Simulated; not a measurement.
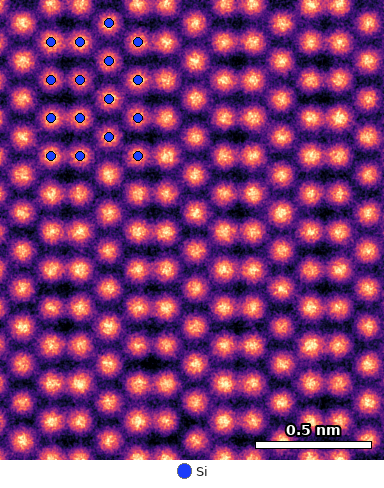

HAADF-like image of Si (P6/mmm, No. 191) along [102]. Simulation: incoherent imaging, intensity Z^1.7 per atom, probe width 0.90 Å, thin sample. The probe carries 25 % of its weight in a tail 2.5 times as wide. Shot noise and the speckle of an amorphous layer were added. Structure: the end point of a relaxation with DFT r2SCAN, scalar-relativistic, plane waves, PAW; the starting structure was generated, so it need not be a known form of this composition.

Coloured dots in one corner mark the columns of the model.

Question: What can be read from this image?

Answer: The columns repeat on a rectangular net of 1.67 × 3.81 Å (plane group p2mm). All columns are alike (Si). The shortest distance between visible columns is 1.27 Å in projection. Along the beam the structure repeats every 6.76 Å (by the cell; the image doesn't show it).

The r2SCAN cell relaxation behind this (3 atoms in its input) took 64 s of wall time on one thread (processor not recorded). The program was a development build.
